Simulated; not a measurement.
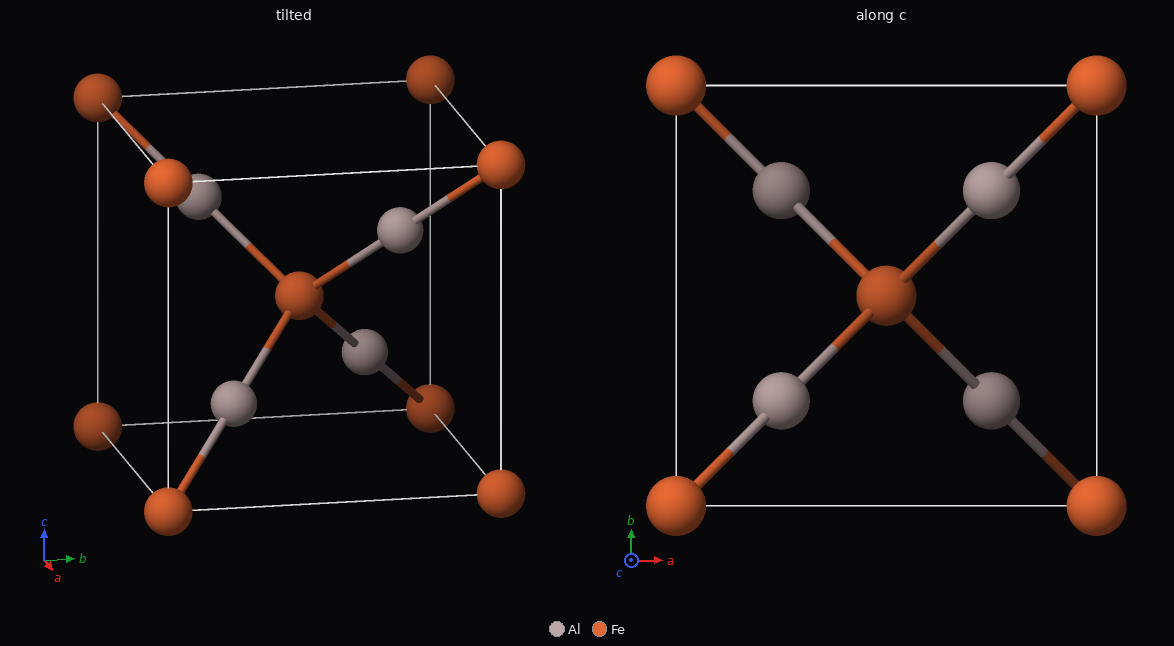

An orthographic ball-and-stick view of the structure, slightly off an axis and along the c axis. Thin lines show the conventional unit cell, with boundary atoms drawn in all their periodic places. Cell: a = 5.19 Å, b = 5.19 Å, c = 5.19 Å, α = 90.00°, β = 90.00°, γ = 90.00°.

The structure was taken from a structure type filled with these elements by a generator (whether the compound takes this form wasn't checked). Earlier steps of the study may have refined or changed the cell and positions. The program was used for an electronic-structure calculation on it.

Notes on the structure:

Chemical formula Al₂Fe. The symmetry is that of Pn-3m (No. 224), on a primitive cubic lattice. It belongs to the family called cuprite (Cu₂O) type. With Z = 2, the cell contains 4 Al, 2 Fe. Al bonds to two Fe in a linear arrangement at about 2.2 Å. Fe is linked to four Al in a tetrahedral arrangement at about 2.2 Å. The bonds build a three-dimensional framework.

Electronic-structure method: DFT PBE, scalar-relativistic, plane waves, PAW. Parameters: a cutoff energy of 420 eV, k-mesh 8×8×8, Gaussian smearing of 0.1 eV, no spin polarisation (a spin-restricted run, not always the ground state).

How large a gap does the method give, if there is one?

No gap: in this calculation bands cross the Fermi level.

What charge does Bader's analysis assign to each element?

Al +1.09 e; Fe -2.17 e.

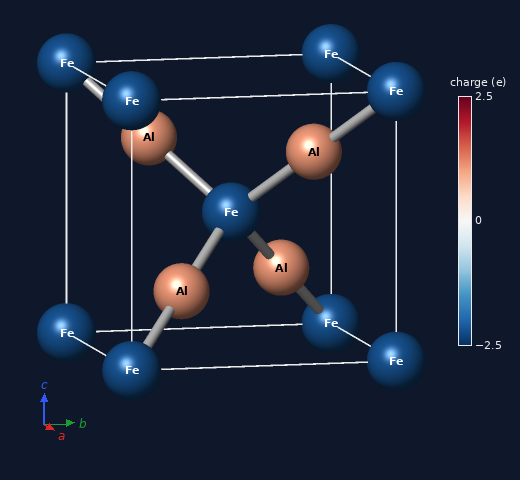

The atoms coloured by those charges. The run's cell of 6 atoms is drawn.

Is the structure relaxed at this level of theory?

Yes. All forces vanish to within 0.01 eV/Å. The pressure is 0.0 GPa, close to zero.

Cost: the PBE single point behind this (6 atoms in its input) took 76 s of wall time on one thread of Intel Xeon 6975P-C (Granite Rapids), with a peak memory of 0.54 GiB. Command: `dft run input.yaml --threads 1 --pin off --max-ram 2560MiB --backend cpu --events-out ev --progress --plain --runs-dir out`. The host was shared, so the time is rough. The program was a development build.
